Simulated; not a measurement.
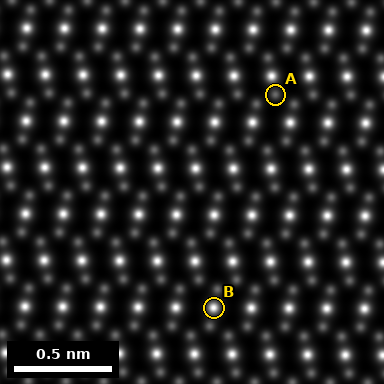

Map of the projected electrostatic potential of FeF$_{2}$ (P4_2/mnm, No. 136) along [102]. Computed as the sum of neutral-atom potentials (tabulated electron scattering factors, B = 0.3 Å²) projected along the beam and smoothed by 0.25 Å; brighter is more positive. Structure used: the end point of a relaxation (final pressure about 5 GPa) with the program, DFT, PAW plane waves, pbe+U; the starting structure was generated, so it need not be a known form of this composition.

```
Fe F
1.0
     4.74256    0.00000    0.00000
     0.00000    4.74256    0.00000
     0.00000    0.00000    3.31150
Fe F
2 4
Direct
  0.00000 0.00000 0.00000
  0.50000 0.50000 0.50000
  0.30058 0.30058 0.00000
  0.69942 0.69942 0.00000
  0.80058 0.19942 0.50000
  0.19942 0.80058 0.50000
```

> What lies under each ring?

A: F (1 F per 8.15 Å along the beam; about 40 % of the brightest peak). B: Fe (1 Fe per 8.15 Å along the beam; the brightest kind). Brightness is counted from the darkest point of the image.

Run time: the run behind this (6 atoms in its input) took 2.3 min of wall time on 2 threads of Arm Neoverse N1, with a peak memory of 0.59 GiB. The host was shared, so the time is rough. The program was a development build.
